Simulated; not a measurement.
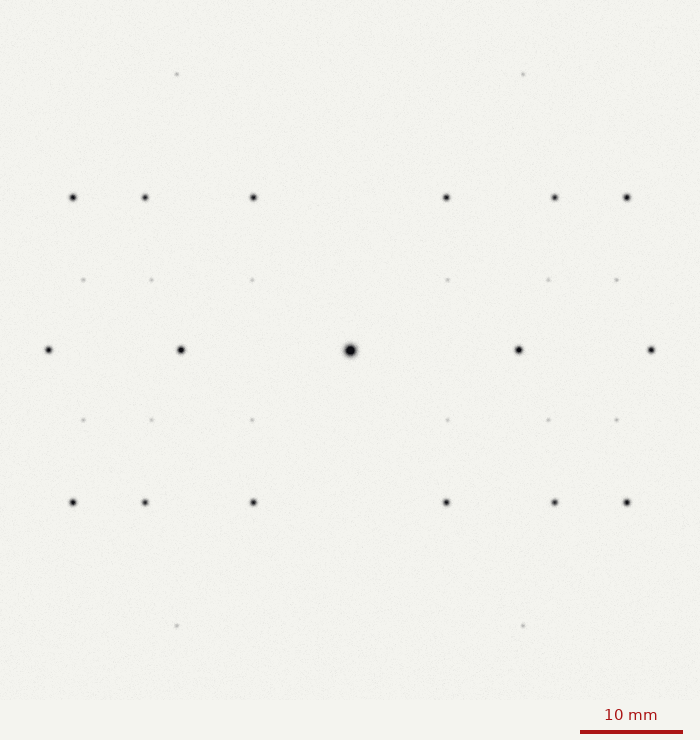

Simulated X-ray rotation photograph: Cu Kα radiation (λ = 1.5418 Å), cylindrical film of radius 30.0 mm unrolled, rotation axis vertical and normal to the beam, kinematic intensities without Lorentz or polarisation factors, the film spanning ±63° about the beam; spots down to d = 1.62 Å.

What lattice repeat along the rotation axis do the layer lines give?

Answer. The first layer line lies 6.9 mm from the equator, so tan ν = 0.230, sin ν = 0.224 and the period is λ/sin ν = 6.89 Å. Further lines follow at 15.0, 27.2 mm.

The crystal is EuTe, space group Pm-3m (No. 221), a = 3.976 Å. Structure: the input geometry of an electronic-structure calculation (not necessarily at equilibrium); the starting structure was generated, so it need not be a known form of this composition.

About which axis was it rotated?

Answer. About [111] (or an equivalent direction), whose length in the conventional cell is 6.887 Å.

The PBEsol single point behind this (2 atoms in its input) took 3.8 s of wall time on 4 threads (processor not recorded). The program was a development build.
